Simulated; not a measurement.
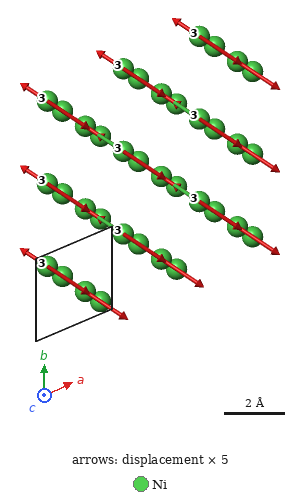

A relaxation of crystalline Ni (built on the iodine_64 type) (coarse preliminary run). The starting structure is drawn; red arrows show the displacements (the part carried along by the change of the cell is left out), 5 times their true length.

A ball-and-stick model of the cell of the calculation, repeated 3 × 3 × 1 with one cell outlined, seen along the c axis.

Case: iodine type (Cmce, No. 64).

Theory: DFT r2SCAN, scalar-relativistic, plane waves, PAW. Settings: plane-wave cutoff 500 eV; k-point mesh 6 × 6 × 4; occupations gaussian; smearing width 0.1 eV; collinear spin; cell and atoms relaxed; force threshold 0.04 eV/Å; at most 70 steps.

Question: Describe the change and its energy.

Answer: Over 7 accepted moves (8 points after the start) the energy falls by 1621 meV per atom. Largest force component: 8.7 eV/Å at the start, 0.00034 eV/Å at the end. The pressure goes from 43.28 to −0.16 GPa. At 1 point the geometry stayed and the basis and grid were re-selected for the new cell (energy shift of 1.7 meV per atom at most each time). The largest moves relative to the cell, 0.35 Å, are those of Ni atoms. The drawn cell changes as follows: a = b 2.780 → 2.452 Å (−11.8 %), c 6.253 → 6.984 Å (+11.7 %), γ 66.9° → 89.9°; the volume changes by −5.6 %. Some distances before and after: Ni–Ni 1.728 → 2.460 Å, Ni–Ni 2.854 → 2.461 Å, Ni–Ni 2.810 → 2.461 Å, Ni–Ni 2.780 → 2.452 Å. Among the angles between lasting bonds that change: Ni–Ni–Ni 105.2° → 90.4°, Ni–Ni–Ni 167.0° → 180.0°, Ni–Ni–Ni 169.5° → 180.0°. The space group (tolerance 0.01 Å) goes from Cmce (No. 64) to I4/mmm (No. 139).

Limits of the set-up: the k-point mesh may be coarse for a cell with partly filled bands.

Run time: the r2SCAN cell relaxation behind this (4 atoms in its input) took 76 s on 4 threads (processor not recorded). The program was a development build.
